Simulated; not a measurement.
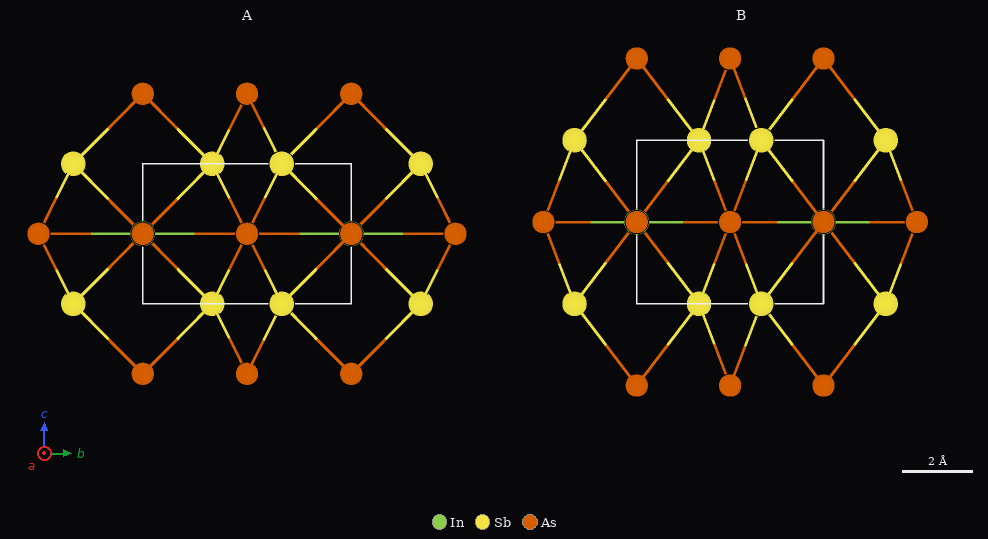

Two geometries of crystalline InSb2As3 (a generated structure, set up in P6/mmm) (coarse preliminary run), drawn at one scale. One is the start of a relaxation, the other its converged end. The picture is a ball-and-stick view of the cell of the calculation, seen along the a axis.

Theory: DFT PBE, scalar-relativistic, plane waves, PAW. Settings: plane-wave cutoff 420 eV; k-point mesh 3 × 3 × 4; occupations gaussian; smearing width 0.1 eV; no spin polarisation; cell and atoms relaxed; force threshold 0.04 eV/Å; at most 70 steps.

### Which geometry has the lower energy?

Structure A is the relaxed one. No atom moves by more than 0.005 Å relative to the cell. Cell: a = b 6.227 → 6.952 Å (+11.6 %), c 4.723 → 4.043 Å (−14.4 %). Volume +6.7 %. Some distances before and after: As–In 3.113 → 3.476 Å, As–As 3.113 → 3.476 Å, As–Sb 2.968 → 2.848 Å. Among the angles between lasting bonds that change: As–Sb–As 105.4° → 90.4°, Sb–As–Sb 105.4° → 90.4°, Sb–As–Sb 74.6° → 89.6°. The space group stays P6/mmm (No. 191). After 5 accepted moves (6 points after the start) the energy has fallen by 131 meV per atom. All forces vanish by symmetry, so only the cell relaxes. The pressure goes from 1.79 to 0.15 GPa. The SCF was repeated once at an unchanged geometry on a basis and grid sized afresh for the cell, which shifted the energy by 2.2 meV per atom at most.

Run time: the PBE cell relaxation behind this (6 atoms in its input) took 36 s on one thread of Arm Neoverse V2, with a peak memory of 0.46 GiB. Launch command: `dft run input.yaml --threads 1 --pin off --max-ram 2560MiB --backend cpu --events-out ev --progress --plain --runs-dir out`. The host was shared with other jobs. The program was a development build.
